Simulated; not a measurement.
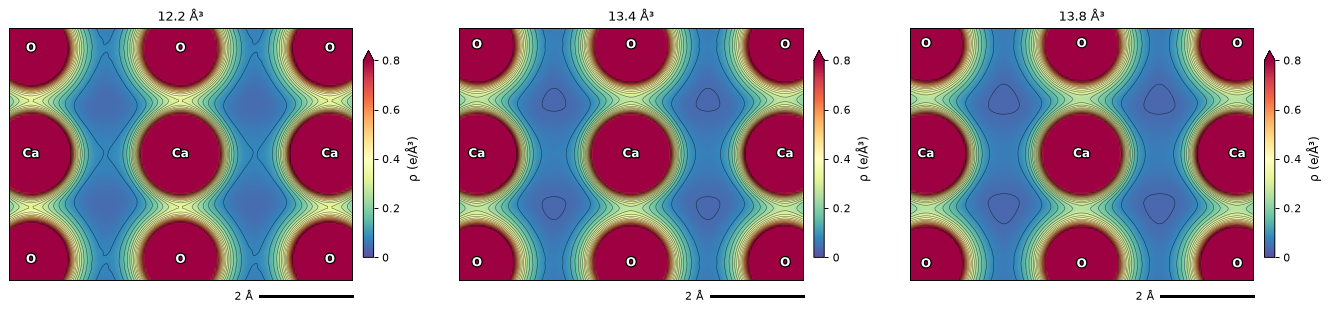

CaO. The valence electron density of cells scaled evenly to different volumes (given per atom above each panel), on the (11̄0) plane of each (indices in the axes of the cell below), at one length scale and on one colour scale.

Started from the rocksalt prototype, which need not be the ambient phase.

Theory: DFT, PBE, plane waves, PAW.

The density is the valence pseudo-density of a PAW calculation; it isn't the true density close to the nuclei.

The largest cell:

```
CELL_PARAMETERS angstrom
0.00000 2.39755 2.39755
2.39755 0.00000 2.39755
2.39755 2.39755 0.00000
ATOMIC_POSITIONS crystal
Ca 0.00000 0.00000 0.00000
O 0.50000 0.50000 0.50000
```

| volume (Å³/atom) | Ca–O contact in the plane (Å) | ρ at its midpoint (e/Å³) | pressure (GPa) | gap on the mesh (eV) | 
| --- | --- | --- | --- | --- |
| 12.19 | 2.302 | 0.320 | 20.9 | 3.58 | 
| 12.97 | 2.350 | ? | ? | ? | 
| 13.37 | 2.374 | 0.272 | 6.2 | 3.64 | 
| 13.78 | 2.398 | 0.258 | 2.5 | 3.65 | 

Question: What values belong in the row with question marks?

Answer: Over the known rows ln ρ falls by 2.25 per Å of Ca–O distance (a least-squares line), which gives 0.287 e/Å³ at 2.350 Å; the calculation gives 0.287 e/Å³. For the pressure, a straight line in volume between the neighbouring rows gives 11.2 GPa; the calculation gives 10.5, lower because pressure rises ever faster on compression. For the gap on the mesh, a straight line in volume between the neighbouring rows gives 3.62 eV; the calculation gives 3.63.

Time and hardware: 4 timed runs behind this (PBE single point; inputs of 2 atoms) needed 0.61 to 0.72 s of wall time each, on 2 threads of AMD EPYC 7R13 (Zen 3). Launch command: `dft run input.yaml --threads 2 --pin off --max-ram 29491MiB --backend cpu --events-out ev --progress --plain --runs-dir out`. The hosts were shared with other jobs. The program was a development build.
